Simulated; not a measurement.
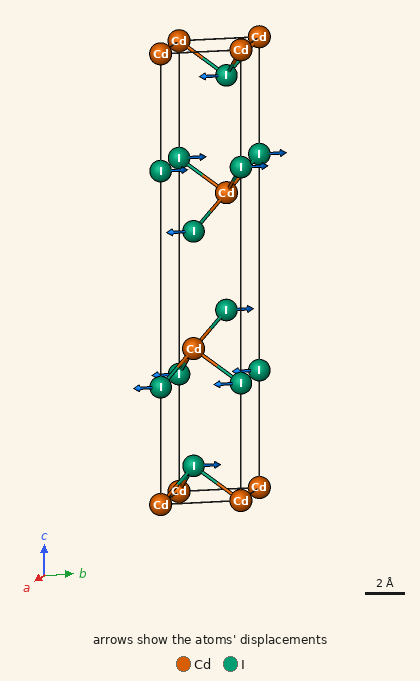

One vibrational mode of a crystal of CdI2 (a generated structure) at the zone centre. The blue arrows give the relative displacements of the atoms. The picture is a ball-and-stick view of the conventional cell (3 times the calculation's cell), seen slightly off an axis. Lengths and directions refer to the drawn axes.

The calculation used an electronic-structure code, DFT PBE, scalar-relativistic, plane waves, PAW.

Input
```yaml
crystal:
  lattice:
    - [2.1655315591, 1.2502702286, 7.8365499943]
    - [-2.1655315591, 1.2502702286, 7.8365499943]
    - [0.0, -2.5005404572, 7.8365499943]
  atoms:
    - { symbol: Cd, position: [0.0, 0.0, 0.0] }
    - { symbol: I, position: [0.7397349691, 0.7397349691, 0.7397349691] }
    - { symbol: I, position: [0.2602650309, 0.2602650309, 0.2602650309] }
basis:
  ecutwfc: 420
kpoints:
  mp_grid: { grid: [6, 6, 6] }
hamiltonian:
  xc: pbe
scf:
  occupations: { method: fixed }
output:
  eigenvalues: true
phonons:
  method: dfpt
  dielectric: true
  rigid_motions: translations
  eigenvectors: true
  qmesh: [2, 2, 2]
  temperatures: { t_max: 1000, t_step: 100 }
  qpath:
    path:
      - [[0.0, 0.0, 0.0], [0.5, 0.5, 0.5], [0.81636392, 0.18363608, 0.5]]
      - [[0.5, -0.18363608, 0.18363608], [0.5, 0.0, 0.0], [0.0, 0.0, 0.0], [0.34181804, -0.34181804, 0.0]]
      - [[0.65818196, 0.0, 0.34181804], [0.5, 0.0, 0.5], [0.0, 0.0, 0.0]]
    npoints: 8
```

Command:
```bash
dft run input.yaml --threads 1 --pin off --max-ram 2560MiB --backend cpu --events-out ev --progress --plain --runs-dir out
```

Frequencies are those without the non-analytic (LO–TO) term.

### Give the symmetry, activity and frequency of this mode.

This is the E_g mode (doubly degenerate; one member of the set is drawn) at 45 cm⁻¹, the lowest optical level, Raman-active by symmetry. The Cd atoms stay at rest; atoms of one kind move against one another, with no net shift of their sublattice.

The PBE phonon run behind this took 15 min on one thread of Intel Xeon Platinum 8488C (Sapphire Rapids), with a peak memory of 1.7 GiB. The host was shared with other jobs. The program was a development build.
